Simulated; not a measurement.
# Geometry relaxation, with input and output: FeCl3 (part 2 of 2)

FeCl3 (8 atoms in the cell); DFT PBE+U, scalar-relativistic, plane waves, PAW, Ueff = 4 eV on Fe d, spin-polarised; cutoff 420 eV, 6×6×3 k-mesh, Gaussian smearing of 0.05 eV, collinear spins. The structure was built on a prototype by a generator; it need not be a known phase. It belongs to a series of runs on one base structure; here: volume × 1.100.

Geometry of the input (Å; fractional positions):
```
4.9462  0.0000  4.9462
0.0000  4.9462  4.9462
0.0000  0.0000  9.8924
Fe 0.0000  0.0000  0.0000
Cl 0.5000  -0.0000  0.7500
Cl 0.0000  -0.0000  0.2500
Cl 0.0000  0.5000  0.7500
Fe 0.0000  -0.0000  0.5000
Cl 0.5000  -0.0000  0.2500
Cl -0.0000  -0.0000  0.7500
Cl 0.0000  0.5000  0.2500
```

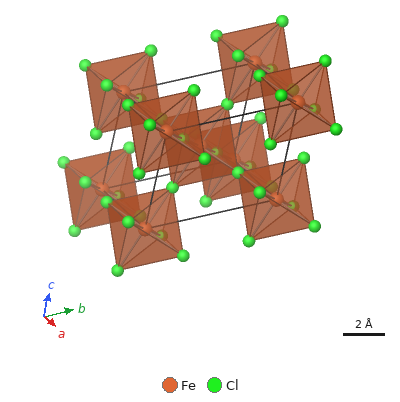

*The geometry at step 1 of the log (polyhedral view of the reduced cell, seen slightly off an axis; polyhedra are completed across the faces of the cell).*

The program's output, continued:
```
SCF iter   1: F=—  HF=-15438.965044 eV  |F-HF|=—  |Δ(HF+E_count)|=         —  Δρ=2.06e-5 (↑2.06e-5 ↓2.06e-5)  dr2=2.19e-6  dr2_m=5.25e-7  M=0.000 μB ∫|m|=8.410 μB  β_m=0.30  ethr=2.96e-9  ⟨swp⟩=1.0  Hψ=1408  notcnv=0
preconditioner: auto → Resta (q_TF=auto, 2.239 Å⁻¹)  ε∞=4.0  [insulator: Δε(μ)=0.303 eV  Ē_g=10.419 eV  σ=0.050 eV  W_gap=1.00  n_scr=58 (ndim 8)  ℏωp=18.2 eV  f_vac=0.251  D(μ)=0.00/eV (n_scr^D=0)  ε∞_Penn≈4.0]
spin=Collinear: Resta preconditioning applied to the charge; magnetization (m = ρ↑ − ρ↓) channel mixes plain (no charge-response kernel on spin).
SCF iter   2: F=—  HF=-15438.965044 eV  |F-HF|=—  |Δ(HF+E_count)|=   1.71e-7  Δρ=7.08e-6 (↑7.08e-6 ↓7.08e-6)  dr2=3.44e-7  dr2_m=9.58e-9  M=0.000 μB ∫|m|=8.411 μB  β_m=0.27  ethr=2.96e-9  ⟨swp⟩=2.0  Hψ=512  notcnv=0
SCF iter   3: F=—  HF=-15438.965044 eV  |F-HF|=—  |Δ(HF+E_count)|=   3.48e-8  Δρ=4.96e-6 (↑4.96e-6 ↓4.96e-6)  dr2=5.57e-8  dr2_m=4.35e-8  M=0.000 μB ∫|m|=8.411 μB  β_m=0.53  ethr=4.65e-10  ⟨swp⟩=2.0  Hψ=496  notcnv=0
SCF iter   4: F=—  HF=-15438.965044 eV  |F-HF|=—  |Δ(HF+E_count)|=   2.41e-8  Δρ=1.18e-6 (↑1.18e-6 ↓1.18e-6)  dr2=7.58e-9  dr2_m=1.85e-9  M=0.000 μB ∫|m|=8.411 μB  β_m=0.68  ethr=7.53e-11  ⟨swp⟩=2.0  Hψ=547  notcnv=0
SCF iter   5: F=—  HF=-15438.965044 eV  |F-HF|=—  |Δ(HF+E_count)|=   2.86e-9  Δρ=1.67e-7 (↑1.67e-7 ↓1.67e-7)  dr2=6.73e-10  dr2_m=7.30e-12  M=0.000 μB ∫|m|=8.411 μB  β_m=0.84  ethr=1.02e-11  ⟨swp⟩=2.7  Hψ=805  notcnv=0
SCF iter   6: F=—  HF=-15438.965044 eV  |F-HF|=—  |Δ(HF+E_count)|=  4.44e-10  Δρ=5.03e-8 (↑5.03e-8 ↓5.03e-8)  dr2=2.70e-11  dr2_m=4.74e-13  M=0.000 μB ∫|m|=8.411 μB  β_m=0.88  ethr=1.00e-12  ⟨swp⟩=2.0  Hψ=586  notcnv=0
SCF iter   7: F=-15438.965044 eV  HF=-15438.965044 eV  |F-HF|=1.82e-12  |Δ(HF+E_count)|=  6.91e-11  Δρ=1.68e-8 (↑1.68e-8 ↓1.68e-8)  dr2=3.14e-12  dr2_m=1.67e-13  M=0.000 μB ∫|m|=8.411 μB  ethr=1.00e-12  ⟨swp⟩=2.0  Hψ=1235  notcnv=0
SCF 2 converged in 7 iterations: F = -15438.965044 eV  dr2 = 3.14e-12
relax step   2: F+E_penalty+E_count = -15438.96504425 eV  Δ(F+E_penalty+E_count) = -1.427e-6 eV  max|allowed force component| = 1.515e-28 eV/Å  Δτ_max = 0.0000 Å  (7 SCF iters, accepted)
SCF converged after 7 iterations
Stability not checked: this state was not tested for a lower state beside it, because at the end of the SCF the Hubbard occupations were still held fixed (held_rows; see scf.lower_state_search)
Magnetization: 0.0000 μB (37.0000 up, 37.0000 down)
Absolute magnetization: 8.4191 μB (∫|ρ↑−ρ↓|, with the PAW one-centre terms)
Spin contamination: 4.6778 ħ² per cell (⟨S²⟩ above its minimum at these occupations)
Per-site moments (μB) at R_I (Å): [(3.9181428024870506, 1.0201572284956248), (6.822554233851402e-17, 1.0201572284956253), (-2.902232261968964e-16, 1.0201572284956248), (4.6377115274357746e-17, 1.0201572284956253), (-3.9181428024870506, 1.0201572284956248), (-6.822554233851396e-17, 1.020157228495625), (7.265744873817001e-16, 1.0201572284956248), (-4.6377115274357814e-17, 1.020157228495625)]
Free energy (F): -15438.965044 eV
Harris-Foulkes:  -15438.965044 eV  (|F-HF|=1.82e-12)
Internal energy: -15438.965044 eV  (E = F + TS)
E sigma→0 (E₀):  -15438.965044 eV
Entropy (-TS):   -0.000000 eV (-0.000 meV/atom)
Fermi energy:    0.715091 eV
--- Per-component energies (eV) ---
  E_band       = -1272.452568
  E_kinetic    = 1623.218854
  E_local      = -10332.043039  (includes V_loc(G=0)·N_el)
  E_nonlocal   = 622.693394
  E_hartree    = 4213.466636
  E_xc         = -863.646176
  E_vxc        = -1015.560138  (∫ρ·V_xc dr)
  E_hubbard    = 3.053394  (on-site DFT+U / exact-exchange correction)
  E_vhub       = -17.826812  (the Hubbard potential's part of the band-sum identity)
  E_paw        = -6690.642335  (= ΣΔE_a)
  E_vpaw       = -579.870146  (= ΣTr[D̂ρ^β])
  E_aug_tail   = 0.002151  (compensation charges beyond the density's cutoff)
  E_ewald      = -4015.067923
  E_smearing   = -0.000000  (= −TS)
  E_closure    = -0.000000  (closes the sum)
  Σ components = -15438.965044   (vs F -15438.965044, Δ=0.00e0)
  E_U(N_0), held occupations = 3.053261241 eV
--- Specified on-site occupations, and those of the state reported ---
  electrons in the specified blocks: 11.9801 specified, 11.9670 found
  site 0 (l=d) ↓: largest change of an orbital's occupation 0.0024; electrons 1.0205 specified, 1.0125 found; spectral distance 0.0042
  site 4 (l=d) ↑: largest change of an orbital's occupation 0.0024; electrons 1.0205 specified, 1.0125 found; spectral distance 0.0042
  site 4 (l=d) ↓: largest change of an orbital's occupation 0.0008; electrons 4.9695 specified, 4.9710 found; spectral distance 0.0011
  site 0 (l=d) ↑: largest change of an orbital's occupation 0.0008; electrons 4.9695 specified, 4.9710 found; spectral distance 0.0011
--- Forces (eV/Å), atoms counted from 1 ---
  atom   1  Fe    -0.00000000    -0.00000000     0.00000000
  atom   2  Cl    -0.00000000    -0.00000000     0.00000000
  atom   3  Cl    -0.00000000    -0.00000000    -0.00000000
  atom   4  Cl    -0.00000000    -0.00000000     0.00000000
  atom   5  Fe    -0.00000000     0.00000000    -0.00000000
  atom   6  Cl     0.00000000     0.00000000    -0.00000000
  atom   7  Cl     0.00000000     0.00000000     0.00000000
  atom   8  Cl     0.00000000     0.00000000    -0.00000000
  max |Σ_I F_I| component: 2.63e-28 eV/Å
--- Stress (GPa, compression-positive) ---
       -3.382309      -0.000000       0.000000
       -0.000000      -3.382309       0.000000
        0.000000       0.000000      -3.382309
  P = ⅓ Tr σ = -3.3823 GPa (-33.823 kbar)
--- Band table (eV; the first three rows and the last of 20) ---
  k-point 0 ↑: bands = ["-91.0497", "-86.3929", "-57.0115", "-57.0115", "-57.0115", "-52.4575", "-52.4575", "-52.4575", "-13.5192", "-12.8405", "-12.8405", "-12.8405", "-12.7132", "-12.7132", "-6.3334", "-6.3334", "-6.3334", "-6.2391", "-6.2391", "-4.9771", "-2.8403", "-2.8403", "-2.8403", "-1.5891", "-1.5891", "-1.5429", "-1.5429", "-1.5429", "-0.1654", "-0.1654", "-0.1654", "-0.0500", "-0.0500", "-0.0500", "0.5576", "0.5576", "0.5576", "1.8198", "1.8198", "1.8198", "2.0840", "2.0840", "3.5682", "7.2104", "7.5171", "7.5171", "7.5171", "8.1959", "10.2638", "10.2638"]
  k-point 1 ↑: bands = ["-91.0497", "-86.3929", "-57.0115", "-57.0115", "-57.0115", "-52.4575", "-52.4575", "-52.4575", "-13.3671", "-13.0300", "-12.8251", "-12.8251", "-12.7319", "-12.7319", "-6.3316", "-6.3308", "-6.3308", "-6.2583", "-6.2583", "-4.4462", "-3.3581", "-2.7311", "-2.7311", "-1.4495", "-1.4495", "-1.4035", "-1.3024", "-1.3024", "-0.7197", "-0.4921", "-0.4921", "-0.0009", "0.0213", "0.0213", "0.2551", "0.2551", "0.3589", "1.6626", "1.6626", "1.8457", "1.8989", "1.8989", "4.7903", "6.7807", "7.9960", "8.7837", "8.8608", "8.8608", "9.9435", "10.1913"]
  k-point 2 ↑: bands = ["-91.0497", "-86.3929", "-57.0115", "-57.0115", "-57.0115", "-52.4575", "-52.4575", "-52.4575", "-13.4678", "-12.8864", "-12.8432", "-12.8432", "-12.7339", "-12.7116", "-6.3335", "-6.3316", "-6.3316", "-6.2669", "-6.2394", "-4.7828", "-2.9644", "-2.7916", "-2.7916", "-1.5903", "-1.5518", "-1.5201", "-1.4364", "-1.4364", "-0.2594", "-0.2370", "-0.2370", "-0.2023", "-0.0812", "-0.0812", "0.3891", "0.3891", "0.5561", "1.6985", "1.8194", "1.8645", "1.8645", "2.0830", "4.0879", "7.4910", "7.7449", "7.7449", "7.8158", "8.4268", "10.2786", "10.3464"]
  k-point 9 ↓: bands = ["-91.0497", "-86.3929", "-57.0115", "-57.0115", "-57.0115", "-52.4575", "-52.4575", "-52.4575", "-13.2207", "-13.0923", "-12.8593", "-12.8539", "-12.7915", "-12.7192", "-6.3975", "-6.3321", "-6.3283", "-6.3265", "-6.2520", "-3.9785", "-3.1383", "-2.5727", "-2.4571", "-2.0213", "-1.4891", "-1.4790", "-1.2143", "-0.7987", "-0.6687", "-0.6361", "-0.5266", "-0.3827", "-0.3416", "-0.2211", "-0.1951", "0.0286", "0.4018", "1.1165", "1.8344", "1.8641", "1.9569", "2.0026", "6.5037", "7.3564", "8.7340", "9.2256", "9.3235", "9.4957", "9.5054", "9.7923"]
Occupation matrices written to [file]
--- Relaxed structure (2 steps of the walk, 2 accepted, 0 SCFs on fresh bases) ---
  F+E_penalty+E_count = -15438.96504425 eV   max|allowed force component| = 1.515e-28 eV/Å
  atoms:
    - { symbol: Fe, position: [0.0, 0.0, 0.0] }
    - { symbol: Cl, position: [0.5, 1.6155871338926322e-27, 0.75] }
    - { symbol: Cl, position: [0.0, -4.0389678347315804e-28, 0.25000000000000006] }
    - { symbol: Cl, position: [1.6155871338926322e-27, 0.5, 0.75] }
    - { symbol: Fe, position: [0.0, 0.0, 0.5] }
    - { symbol: Cl, position: [0.5, 1.6155871338926322e-27, 0.25] }
    - { symbol: Cl, position: [0.0, -4.0389678347315804e-28, 0.75] }
    - { symbol: Cl, position: [1.6155871338926322e-27, 0.5, 0.25] }
--- Löwdin populations: 8 sites ---
  site symbol       q [e]    m [muB]
     0     Fe     14.5686     3.9281
     1     Cl      7.4233    -0.0000
     2     Cl      7.4233    -0.0000
     3     Cl      7.4233    -0.0000
     4     Fe     14.5686    -3.9281
     5     Cl      7.4233    -0.0000
     6     Cl      7.4233    -0.0000
     7     Cl      7.4233    -0.0000
  spilling = 0.004363 (of n_electrons = 74.000000)
```

File populations.tsv:
```
# site	symbol	l	j	q_up	q_dn
# orbitals = lowdin
# n_electrons = 74.000000
# spilling = 0.004363
# projection_atom_Fe: [Ne] 3s2 3p6 3d6 4s2
# projection_atom_Cl: [Ne] 3s2 3p5
0	Fe	0_3S	-	0.998185	0.998589
0	Fe	0_4S	-	0.276857	0.262894
0	Fe	1_3P	-	2.999236	2.999665
0	Fe	2_3D	-	4.974095	1.059081
1	Cl	0_3S	-	0.969182	0.969182
1	Cl	1_3P	-	2.742483	2.742483
2	Cl	0_3S	-	0.969182	0.969182
2	Cl	1_3P	-	2.742483	2.742483
3	Cl	0_3S	-	0.969182	0.969182
3	Cl	1_3P	-	2.742483	2.742483
4	Fe	0_3S	-	0.998589	0.998185
4	Fe	0_4S	-	0.262894	0.276857
4	Fe	1_3P	-	2.999665	2.999236
4	Fe	2_3D	-	1.059081	4.974095
5	Cl	0_3S	-	0.969182	0.969182
5	Cl	1_3P	-	2.742483	2.742483
6	Cl	0_3S	-	0.969182	0.969182
6	Cl	1_3P	-	2.742483	2.742483
7	Cl	0_3S	-	0.969182	0.969182
7	Cl	1_3P	-	2.742483	2.742483
```

Trajectory as extended XYZ (Å, eV, eV/Å), 2 frames, from step=1 to step=2:
```
8
Lattice="4.9462 0.0000 4.9462 0.0000 4.9462 4.9462 0.0000 0.0000 9.8924" Properties=species:S:1:pos:R:3:forces:R:3 step=1 energy=-15438.96504
Fe    0.0000    0.0000    0.0000    0.0000   0.0000   0.0000
Cl    2.4731    0.0000    9.8924    0.0000   0.0000   0.0000
Cl    0.0000    0.0000    2.4731    0.0000   0.0000   0.0000
Cl    0.0000    2.4731    9.8924    0.0000   0.0000   0.0000
Fe    0.0000    0.0000    4.9462    0.0000   0.0000   0.0000
Cl    2.4731    0.0000    4.9462    0.0000   0.0000   0.0000
Cl    0.0000    0.0000    7.4193    0.0000   0.0000   0.0000
Cl    0.0000    2.4731    4.9462    0.0000   0.0000   0.0000
8
Lattice="4.9462 0.0000 4.9462 0.0000 4.9462 4.9462 0.0000 0.0000 9.8924" Properties=species:S:1:pos:R:3:forces:R:3 step=2 energy=-15438.96504
Fe    0.0000    0.0000    0.0000    0.0000   0.0000   0.0000
Cl    2.4731    0.0000    9.8924    0.0000   0.0000   0.0000
Cl    0.0000    0.0000    2.4731    0.0000   0.0000   0.0000
Cl    0.0000    2.4731    9.8924    0.0000   0.0000   0.0000
Fe    0.0000    0.0000    4.9462    0.0000   0.0000   0.0000
Cl    2.4731    0.0000    4.9462    0.0000   0.0000   0.0000
Cl    0.0000    0.0000    7.4193    0.0000   0.0000   0.0000
Cl    0.0000    2.4731    4.9462    0.0000   0.0000   0.0000
```

Results in brief:

```json
{"quantity": "outcome", "value": "converged"}
{"quantity": "space group (tolerance 0.01 Å)", "value": "Pm-3m (221)"}
{"quantity": "electrons treated", "value": "74"}
{"quantity": "free energy", "value": "−15438.9650 eV"}
{"quantity": "Fermi energy", "value": "0.715 eV"}
{"quantity": "gap on the k-point mesh", "value": "0.30 eV"}
{"quantity": "net moment of the cell", "value": "0.00 μB"}
{"quantity": "integrated absolute moment", "value": "8.42 μB"}
{"quantity": "pressure", "value": "−3.38 GPa"}
{"quantity": "final volume", "value": "242.02 Å³"}
{"quantity": "largest force (length of the vector) at the end", "value": "under 0.001 eV/Å"}
{"quantity": "final cell", "value": "a = 6.995 Å, b = 6.995 Å, c = 9.892 Å, α = 45.00°, β = 45.00°, γ = 60.00°"}
{"quantity": "hardware", "value": "2 threads of Arm Neoverse V1, 24 GiB of memory available, shared host"}
{"quantity": "wall time", "value": "13 s (CPU time 26 s)"}
{"quantity": "peak memory", "value": "0.72 GiB"}
```

Remarks:

Warnings of the run: the SCF threshold is looser than advised for the printed stress.
